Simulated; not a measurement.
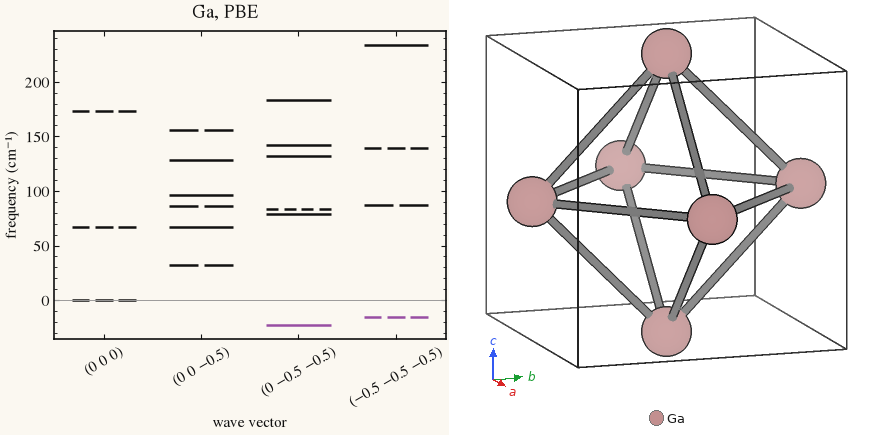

**Figure.** Phonon frequencies at several wave vectors (in fractions of the reciprocal vectors of the given cell) for Ga, space group Pm-3m (No. 221). Imaginary frequencies are drawn as negative. The cell is drawn beside the plot.

Imaginary modes appear at (0 −0.5 −0.5) and (−0.5 −0.5 −0.5), the softest at 23.2i cm⁻¹, so the structure is dynamically unstable. The highest mode among the wave vectors computed lies at 234.0 cm⁻¹, at (−0.5 −0.5 −0.5).

How it was computed, with an electronic-structure code: harmonic phonon frequencies at the irreducible points of a q mesh with atoms at rest in the given cell, q in fractions of the reciprocal cell vectors, no long-range term at q = 0, imaginary frequencies are negative, the first points where there are many; plane waves with PAW datasets. Level: PBE, no spin polarisation.

- wave cutoff: 420 eV
- k mesh: 12×12×12
- occupations: Fermi–Dirac
- smearing width: 0.15 eV
- pressure: 0 GPa
- phonon method: linear response
- q mesh: 2×2×2

The given structure:
```
CELL_PARAMETERS angstrom
3.93883 0.00000 0.00000
0.00000 3.93883 0.00000
0.00000 0.00000 3.93883
ATOMIC_POSITIONS crystal
Ga 0.00000 0.50000 0.50000
Ga 0.50000 0.00000 0.50000
Ga 0.50000 0.50000 0.00000
```

Limits of the calculation: metal sensitive to the k mesh; vibrations at or below zero.

Input of the run:
```
crystal:
  lattice:
    - [3.9388331621, 0.0, 0.0]
    - [0.0, 3.9388331621, 0.0]
    - [0.0, 0.0, 3.9388331621]
  atoms:
    - { symbol: Ga, position: [0.0, 0.5, 0.5] }
    - { symbol: Ga, position: [0.5, 0.0, 0.5] }
    - { symbol: Ga, position: [0.5, 0.5, 0.0] }
basis:
  ecutwfc: 420
kpoints:
  mp_grid: { grid: [12, 12, 12] }
hamiltonian:
  xc: pbe
scf:
  occupations: { method: fermi_dirac, width: 0.15 }
output:
  eigenvalues: true
phonons:
  method: dfpt
  eigenvectors: true
  qmesh: [2, 2, 2]
  temperatures: { t_max: 1000, t_step: 100 }
  qpath:
    path:
      - [[0.0, 0.0, 0.0], [0.0, 0.5, 0.0], [0.5, 0.5, 0.0], [0.0, 0.0, 0.0], [0.5, 0.5, 0.5], [0.0, 0.5, 0.0]]
      - [[0.5, 0.5, 0.5], [0.5, 0.5, 0.0]]
    npoints: 8
```

Run as:
```bash
dft run input.yaml --threads 1 --pin off --max-ram 2560MiB --backend cpu --events-out ev --progress --plain --runs-dir out
```

The PBE phonon run behind this needed 22 min of wall time on one thread of Arm Neoverse N1, with a peak memory of 1.5 GiB. The host was shared with other jobs. The program was a development build.
